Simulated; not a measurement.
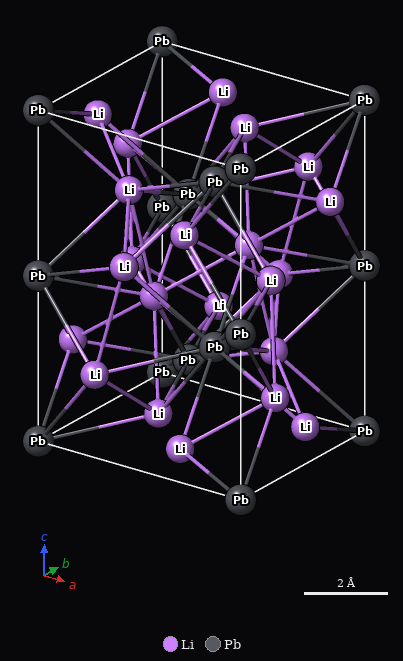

Phonons of a crystal of Li₃Pb (a generated structure), space group R-3c (No. 167), at the zone centre. A ball-and-stick model of the conventional cell (3 times the calculation's cell), seen slightly off an axis. Lengths and directions refer to the drawn axes.

The calculation used an electronic-structure code, DFT PBE, scalar-relativistic, plane waves, PAW.

Input
```yaml
crystal:
  lattice:
    - [4.0047113168, 2.3121211567, 2.7536733267]
    - [-4.0047113168, 2.3121211567, 2.7536733267]
    - [0.0, -4.6242423136, 2.7536733266]
  atoms:
    - { symbol: Li, position: [0.75, 0.4721412381, 0.0278587619] }
    - { symbol: Li, position: [0.25, 0.5278587619, 0.9721412381] }
    - { symbol: Li, position: [0.5278587619, 0.9721412381, 0.25] }
    - { symbol: Li, position: [0.4721412381, 0.0278587619, 0.75] }
    - { symbol: Li, position: [0.0278587619, 0.75, 0.4721412381] }
    - { symbol: Li, position: [0.9721412381, 0.25, 0.5278587619] }
    - { symbol: Pb, position: [0.5, 0.5, 0.5] }
    - { symbol: Pb, position: [0.0, 0.0, 0.0] }
basis:
  ecutwfc: 420
kpoints:
  mp_grid: { grid: [6, 6, 6] }
hamiltonian:
  xc: pbe
scf:
  occupations: { method: fermi_dirac, width: 0.15 }
output:
  eigenvalues: true
phonons:
  method: dfpt
  eigenvectors: true
```

Run as
```bash
dft run input.yaml --threads 4 --pin off --max-ram 8192MiB --backend cpu --events-out ev --progress --plain --runs-dir out
```

The frequencies depend somewhat on the k-mesh and the smearing.

> Which optical modes does it have, at what frequencies, and is it stable there?

The calculation's cell holds 8 atoms, so there are 21 optical modes, in 14 levels. The optical modes span 2A₁u + 4E_u + 2A₂u + 2A₂g + A₁g + 3E_g. No level is unstable.

```csv
level,symmetry,frequency (cm⁻¹),activity
1,A₁u,28,silent
2,E_u,63,infrared-active
3,A₂u,143,infrared-active
4,A₂g,175,silent
5,E_u,186,infrared-active
6,A₁g,191,Raman-active
7,E_g,208,Raman-active
8,A₂u,223,infrared-active
9,E_u,236,infrared-active
10,A₁u,272,silent
11,E_g,273,Raman-active
12,E_u,336,infrared-active
13,A₂g,386,silent
14,E_g,405,Raman-active
```

In this calculation the crystal has no gap, so free carriers would screen its infrared response.

The displacement patterns (one member of each degenerate set), 6 of the levels:

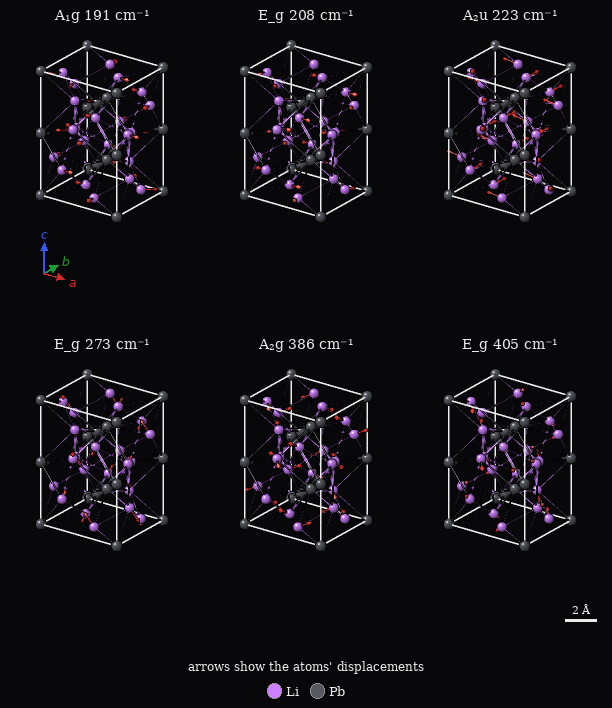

The PBE phonon run behind this took 77 s on 4 threads of Arm Neoverse V1, with a peak memory of 2.1 GiB. The host was shared, so the time is rough. The program was a development build.
